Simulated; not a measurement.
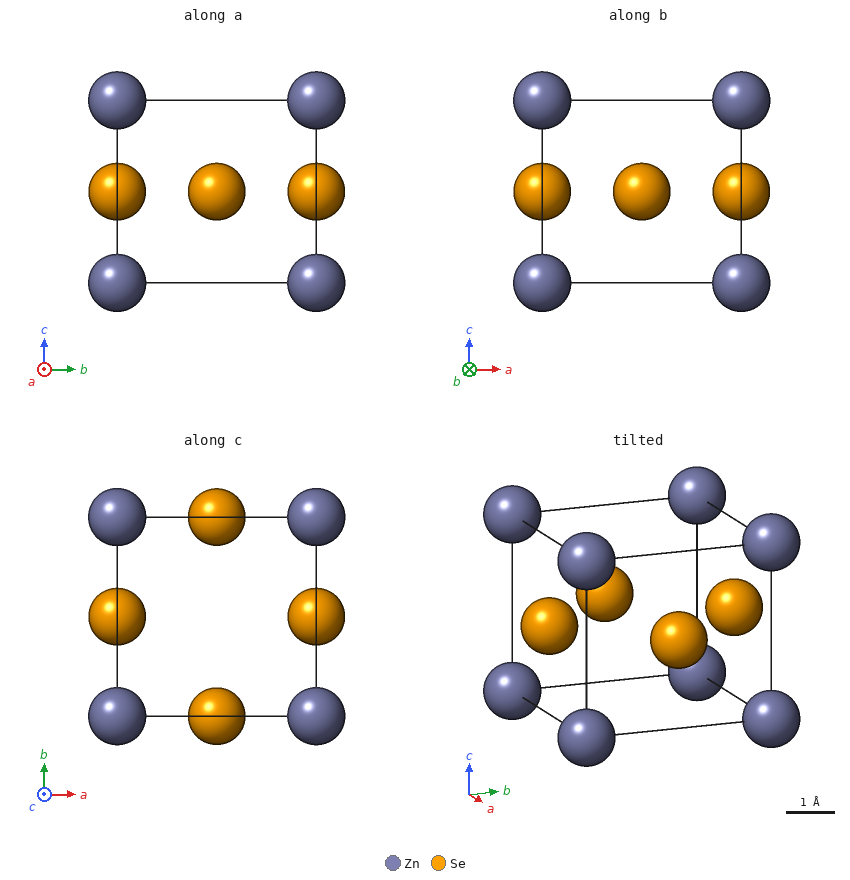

A spheres-only rendering, viewed along the a axis, along the b axis, along the c axis and slightly off an axis. Atoms at the boundary of the conventional unit cell (the box) are drawn once for each face, edge or corner they touch.

Lattice parameters: a = 4.1557 Å, b = 4.1557 Å, c = 3.8092 Å, α = 90.000°, β = 90.000°, γ = 90.000°.

Set out the cell and atoms as a CIF in P1 with every atom of the cell.

```cif
data_structure
_symmetry_space_group_name_H-M 'P 1'
_symmetry_Int_Tables_number 1
_cell_length_a 4.1557
_cell_length_b 4.1557
_cell_length_c 3.8092
_cell_angle_alpha 90.000
_cell_angle_beta 90.000
_cell_angle_gamma 90.000
_cell_volume 65.78
loop_
_atom_site_label
_atom_site_type_symbol
_atom_site_fract_x
_atom_site_fract_y
_atom_site_fract_z
_atom_site_occupancy
Zn1 Zn 0.0000 0.0000 0.0000 1
Se1 Se 0.0000 0.5000 0.5000 1
Se2 Se 0.5000 0.0000 0.5000 1
```

Origin of the cell: a random cell made by a generator, so it need not be a real form of the compound. Earlier steps of the study may have refined or changed the cell and positions. It was the input of a calculation with the program.

The PBE single point behind this (6 atoms in its input) took 8.1 s of wall time on one thread of Intel Xeon 6975P-C (Granite Rapids), with a peak memory of 0.55 GiB. Launch command: `dft run input.yaml --threads 1 --pin off --max-ram 2560MiB --backend cpu --events-out ev --progress --plain --runs-dir out`. The host was shared, so the time is rough. The program was a development build.
